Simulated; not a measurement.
# Calculations on HCl

**1. Relaxation**

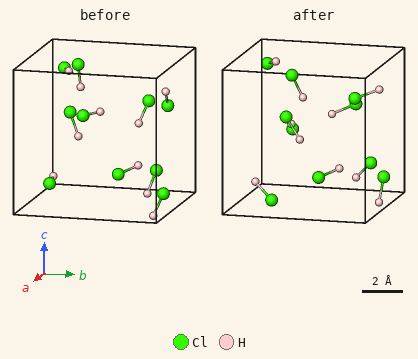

The structure of an amorphous cell of composition HCl before (left) and after (right) a relaxation, at one scale.

A ball-and-stick model of the cell of the calculation, seen slightly off an axis.

The cell holds 10 HCl. The run prepares the start of a later molecular dynamics calculation, from a guessed geometry.

Level of theory: DFT PBE-D3(BJ), scalar-relativistic, plane waves, PAW.

The input:
```yaml
crystal:
  lattice:
    - [7.41686, 0.0, 0.0]
    - [0.0, 7.41686, 0.0]
    - [0.0, 0.0, 7.41686]
  atoms:
    - { symbol: Cl, position: [0.6609168, 0.3039989, 0.6542302] }
    - { symbol: H, position: [0.6643936, 0.3622322, 0.4918124] }
    - { symbol: Cl, position: [0.3852927, 0.0845907, 0.0899305] }
    - { symbol: H, position: [0.2144708, 0.0642793, 0.1037183] }
    - { symbol: Cl, position: [0.6132693, 0.6274446, 0.2335003] }
    - { symbol: H, position: [0.4801526, 0.730028, 0.2727349] }
    - { symbol: Cl, position: [-0.0142654, 0.6690301, 0.6097263] }
    - { symbol: H, position: [0.0792557, 0.6244256, 0.4717154] }
    - { symbol: Cl, position: [0.9923601, 0.45078, 1.0627527] }
    - { symbol: H, position: [0.9448927, 0.4548384, 0.8968818] }
    - { symbol: Cl, position: [0.3682624, 0.9068572, 0.67176] }
    - { symbol: H, position: [0.4874849, 0.9245446, 0.7952747] }
    - { symbol: Cl, position: [0.8991058, 1.0214217, 0.1832737] }
    - { symbol: H, position: [0.8986761, 0.9499706, 0.0261836] }
    - { symbol: Cl, position: [0.1272234, 0.2478004, 0.5132747] }
    - { symbol: H, position: [0.2089267, 0.3902756, 0.5662666] }
    - { symbol: Cl, position: [0.0018996, 0.0830189, 0.807616] }
    - { symbol: H, position: [0.1570518, 0.1569237, 0.8233842] }
    - { symbol: Cl, position: [0.1947826, 0.7792861, 0.1805366] }
    - { symbol: H, position: [0.2813392, 0.7399621, 0.0365077] }
basis:
  ecutwfc: 420.0
kpoints:
  mp_grid: { grid: [1, 1, 1] }
hamiltonian:
  xc: pbe
  dispersion: d3bj
scf:
  occupations: { method: fermi_dirac, width: 0.05 }
  lower_state_search: "off"
relax:
  f_tol: 0.3
  max_steps: 15
  adjacent_minimum: "off"
```

Command:
```bash
dft run input.yaml --threads 1 --pin off --max-ram 3072MiB --backend cpu --events-out ev --progress --plain --runs-dir out
```

Summarise the run.

Answer. Cl11 moves most: 1.33 Å along [2 −2 1]. Largest moves by element: Cl 1.33 Å, H 1.24 Å. The cell doesn't change. Among the contacts that change: Cl15–Cl17 2.669 → 3.769 Å, Cl13–Cl19 2.835 → 3.875 Å, Cl3–Cl19 2.752 → 3.485 Å, Cl19–H20 1.280 → 1.352 Å. The energy falls by 184 meV per atom in 12 accepted moves (13 points after the start). The largest force component goes from 2 to 0.28 eV/Å. 1 step only repeated the SCF at the same geometry.

Limits of the set-up: the periodic images lie only 7.4 Å apart, so the values are limited by the cell's size.

**2. Dynamics**

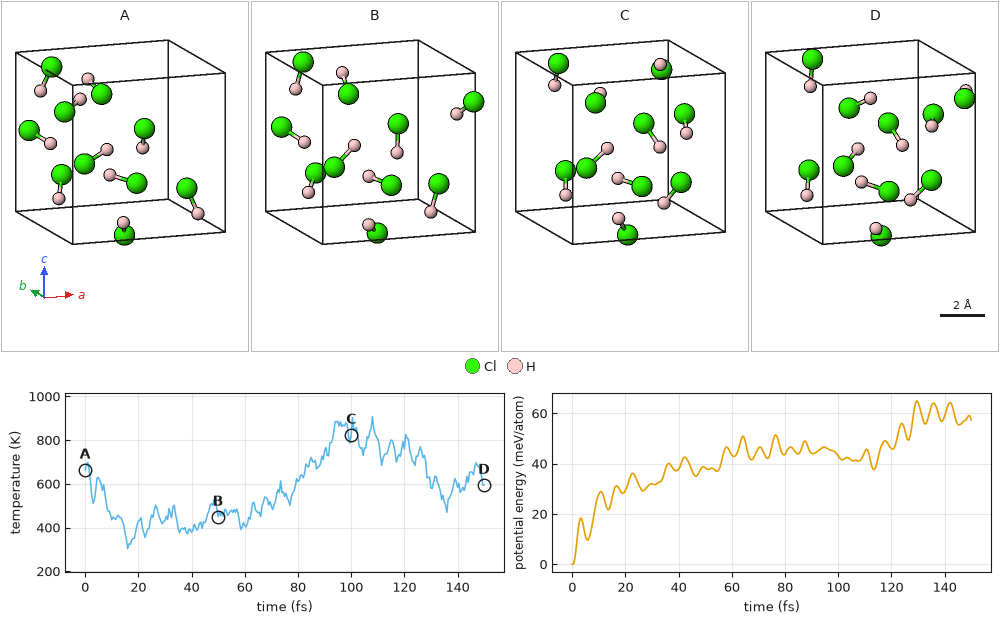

A Born-Oppenheimer molecular dynamics run of a periodic cell with 10 HCl at 1.484 g/cm³, 150 fs long. Frames (A at 0 fs, B at 50 fs, C at 100 fs, D at 150 fs) and the history of the run. The picture is a ball-and-stick view of the simulation cell, seen slightly off an axis. Atoms that leave the cell re-enter on the other side.

Method: DFT PBE-D3(BJ), scalar-relativistic, plane waves, PAW. Set-up: plane-wave cutoff 420 eV; k-point mesh 1 × 1 × 1; Fermi-Dirac smearing 0.05 eV; Langevin thermostat (NVT); set temperature 700 K; time step 0.5 fs; friction 0.02 per fs.

Input file:
```yaml
crystal:
  lattice:
    - [7.41686, 0.0, 0.0]
    - [0.0, 7.41686, 0.0]
    - [0.0, 0.0, 7.41686]
  atoms:
    - { symbol: Cl, position: [0.59329779, 0.33422881, 0.6079284] }
    - { symbol: H, position: [0.61980845, 0.43688169, 0.46365209] }
    - { symbol: Cl, position: [0.40539153, 0.18129155, -0.01526267] }
    - { symbol: H, position: [0.35024203, 0.05227814, 0.0931115] }
    - { symbol: Cl, position: [0.63150758, 0.57166898, 0.21214449] }
    - { symbol: H, position: [0.49596043, 0.67963376, 0.25207453] }
    - { symbol: Cl, position: [-0.04553646, 0.64724138, 0.58072999] }
    - { symbol: H, position: [0.04109238, 0.50343656, 0.52120307] }
    - { symbol: Cl, position: [1.04695173, 0.49919263, 1.00307839] }
    - { symbol: H, position: [0.99804931, 0.56243198, 0.84320439] }
    - { symbol: Cl, position: [0.48045324, 0.78408132, 0.73891378] }
    - { symbol: H, position: [0.45136173, 0.94703565, 0.80291354] }
    - { symbol: Cl, position: [0.77079086, 1.06571213, 0.27474094] }
    - { symbol: H, position: [0.83810181, 1.05082598, 0.11234162] }
    - { symbol: Cl, position: [0.174937, 0.2654084, 0.43224138] }
    - { symbol: H, position: [0.33517313, 0.30003479, 0.50290247] }
    - { symbol: Cl, position: [-0.04360878, 0.02843199, 0.82512941] }
    - { symbol: H, position: [0.09477999, 0.12568747, 0.8738716] }
    - { symbol: Cl, position: [0.23514287, 0.82817456, 0.24378023] }
    - { symbol: H, position: [0.17159478, 0.70803094, 0.12238144] }
basis:
  ecutwfc: 420.0
kpoints:
  mp_grid: { grid: [1, 1, 1] }
hamiltonian:
  xc: pbe
  dispersion: d3bj
scf:
  occupations: { method: fermi_dirac, width: 0.05 }
  lower_state_search: "off"
md:
  timestep: 0.5
  n_steps: 300
  ensemble: nvt_langevin
  temperature: 700.0
  initial_velocities: maxwell_boltzmann
  seed: 323255
  friction: 0.02
```

Launched with:
```bash
dft run input.yaml --threads 1 --pin off --max-ram 3072MiB --backend cpu --events-out ev --progress --plain --runs-dir out
```

Q: Describe the run.

A: In the second half of the run the atoms are, in the root-mean-square, this far from where they began (common drift taken out): H 1.10 Å, Cl 0.42 Å. The heavy atoms stay within a fraction of a molecule's size of their starting places, while the hydrogen atoms travel further, as molecules turn; so short a run doesn't tell a liquid from a solid. The mean temperature in the second half is 703 K (standard deviation 105 K). The potential energy still changes at the end, so equilibrium isn't shown. The potential energy in the second half lies on average 49.9 meV per atom above the first frame.

Limits of the set-up: the periodic images lie only 7.4 Å apart, so the values are limited by the cell's size.

Cost: 8.4 min on 1 thread of Arm Neoverse V1, on a shared host, peak memory 0.39 GiB.

**3. Dynamics**

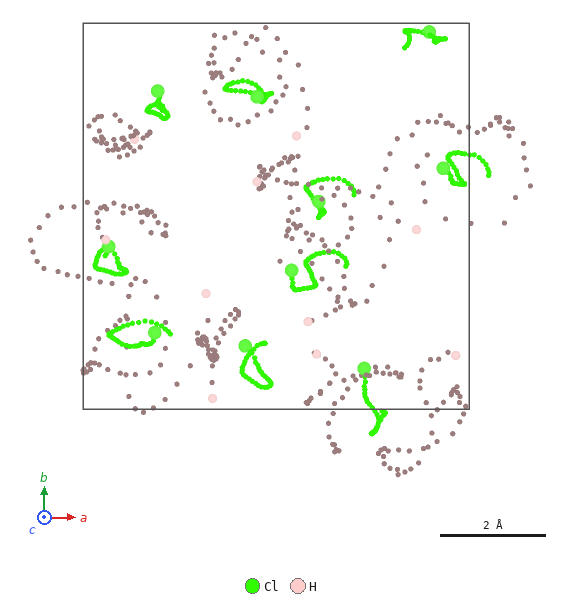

Molecular dynamics of a periodic cell with 10 HCl at 1.484 g/cm³, 300 fs long. It starts from the last geometry of an earlier run, with fresh velocities. Dots mark each atom's position at evenly spaced times, in the colour of its element; spheres stand at the starting positions. Seen along the c axis in the simulation cell.

The calculation used DFT PBE-D3(BJ), scalar-relativistic, plane waves, PAW. Set-up: plane-wave cutoff 420 eV; k-point mesh 1 × 1 × 1; Fermi-Dirac smearing 0.05 eV; constant energy (NVE); velocities drawn for 700 K; time step 0.75 fs.

Q: How do the atoms move?

A: In the second half of the run the atoms are, in the root-mean-square, this far from where they began (common drift taken out): H 1.84 Å, Cl 0.81 Å. The molecules turn and drift from their places. The total energy stays between −0.34 and 0.3 meV per atom of its start. A straight-line fit has a slope that amounts to +0.033 meV per atom over 300 fs (under 0.1 % of the mean kinetic energy), and the ripple about it is 1.1 % of the kinetic energy's fluctuation. With a drift under 2 % and a ripple under 7 %, the integration is accurate.

Limits of the set-up: the periodic images lie only 7.4 Å apart, so the values are limited by the cell's size.
